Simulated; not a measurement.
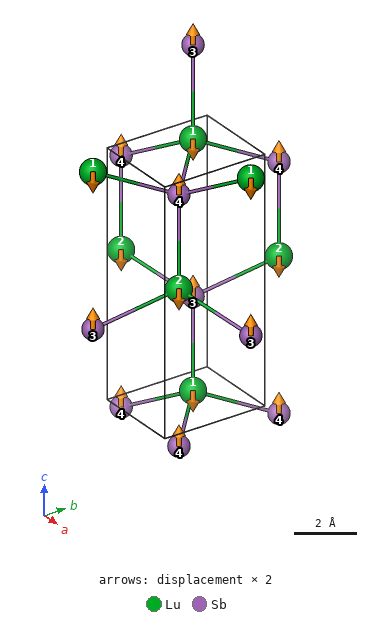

This is a relaxation of a crystal of LuSb (built on the wurtzite type). The starting structure is drawn; orange arrows show the displacements (the part carried along by the change of the cell is left out), 2 times their true length.

The picture is a ball-and-stick view of the cell of the calculation, seen slightly off an axis.

The calculation used DFT, PBEsol, plane waves, PAW.

Input file:
```yaml
crystal:
  lattice:
    - [5.2089215877, 0.0, 0.0]
    - [-2.6044607938, 4.5110584213, 0.0]
    - [0.0, 0.0, 8.5061689527]
  atoms:
    - { symbol: Lu, position: [0.3333333333, 0.6666666667, 0.0] }
    - { symbol: Lu, position: [0.6666666667, 0.3333333333, 0.5] }
    - { symbol: Sb, position: [0.3333333333, 0.6666666667, 0.375] }
    - { symbol: Sb, position: [0.6666666667, 0.3333333333, 0.875] }
kpoints:
  mp_grid: { grid: [6, 6, 4] }
hamiltonian:
  xc: pbesol
scf:
  occupations: { method: fermi_dirac, width: 0.03 }
relax:
  f_tol: 0.01
  cell: {}
  max_steps: 120
```

Launched with:
```bash
dft run input.yaml --threads 2 --pin off --max-ram 2211MiB --backend cpu --events-out ev --progress --plain --runs-dir out
```

What happened in the run?

The largest moves relative to the cell, 0.37 Å, are those of Lu1, Lu2, Sb3 and Sb4. Lu1 goes along −c. By element the largest moves are Lu 0.37 Å, Sb 0.37 Å. The drawn cell changes as follows: a = b 5.209 → 5.112 Å (−1.9 %), c 8.506 → 5.944 Å (−30.1 %); the volume changes by −32.7 %. Among the contacts that change: Lu1–Sb3 5.316 → 2.972 Å, Lu1–Sb4 3.190 → 2.952 Å, Lu1–Sb3 (another image) 3.190 → 2.972 Å. New near contacts form: Lu1–Sb3 (5.32 → 2.97 Å), Lu2–Sb4 (5.32 → 2.97 Å). Among the angles between lasting bonds that change: Sb3–Lu1–Sb4 109.5° → 90.0°, Lu1–Sb3–Lu2 109.5° → 90.0°, Sb4–Lu1–Sb4 109.5° → 120.0°. The space group (tolerance 0.01 Å) goes from P6_3mc (No. 186) to P6_3/mmc (No. 194). Over 9 accepted moves (11 points after the start) the energy falls by 2.377 eV per cell of the calculation. The largest force component goes from 0.079 to 0.00022 eV/Å. The pressure goes from −6.67 to −0.02 GPa. The line search rejected the trial step at point 7 of the run, counted from 0. At 1 point the geometry stayed and the basis and grid were re-selected for the new cell (energy shift of 4.0 meV per cell of the calculation at most each time). Cost: 120 s on 2 threads of Arm Neoverse V1, on a shared host, peak memory 0.52 GiB.
